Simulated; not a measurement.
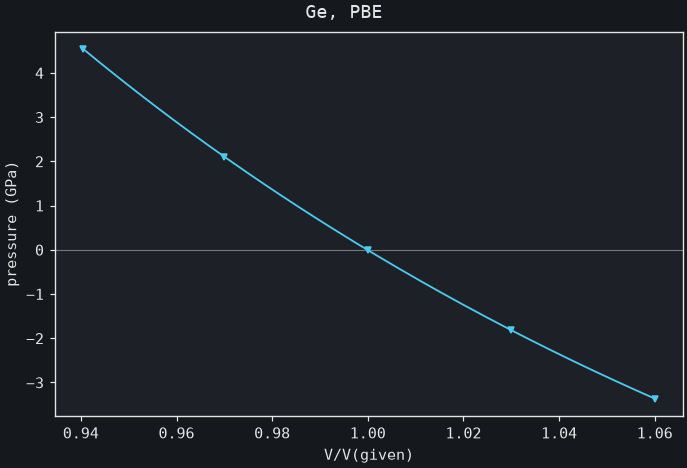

The picture above shows the pressure against V/V(given) for Ge, space group P6_3/mmc (No. 194).

The given structure:
```
Ge
1.0
     2.97596    0.00000    0.00000
    -1.48798    2.57726    0.00000
     0.00000    0.00000    5.05350
Ge
2
Direct
  0.33333 0.66667 0.25000
  0.66667 0.33333 0.75000
```

How it was computed, with an electronic-structure code: periodic Kohn-Sham DFT of a crystal at fixed atoms, scaled to the stated factor times the given cell; pressure positive in compression. Level: PBE.

```csv
setting,value
method,frozen-core PAW
relativity,scalar
k mesh,15×15×8
occupations,Fermi–Dirac
smearing width,0.05 eV
wave cutoff,420 eV
PAW set,soft_2
```

V(given) is 19.38 Å³/atom.

From this curve and the settings, what does the calculation give for the largest field gradient Vzz at the same points?

The largest field gradient Vzz goes from −0.445 1e21 V/m² at V/V(given) 0.941 to −0.407 1e21 V/m² at 1.060, not monotonically, with a low of −0.449 1e21 V/m² at 1.000.

```
V/V(given)  largest field gradient Vzz (1e21 V/m²)
     0.941                                  -0.445
     0.970                                  -0.423
     1.000                                  -0.449
     1.030                                  -0.417
     1.060                                  -0.407
```

Keep in mind: no gap: field gradients move with the k mesh; the atomic fractions, and in a volume scan the shape, are frozen while scaling, which makes layered, chain and framework solids too stiff.

Time and hardware: 5 timed runs behind this (inputs of 2 atoms) took 7.4 to 23 s of wall time each (median 9.7 s), on one thread of Arm Neoverse N1. Launch command: `dft run input.yaml --threads 1 --pin off --max-ram 2048MiB --backend cpu --events-out ev --progress --plain --runs-dir out`. The hosts were shared, and the program was a development build.
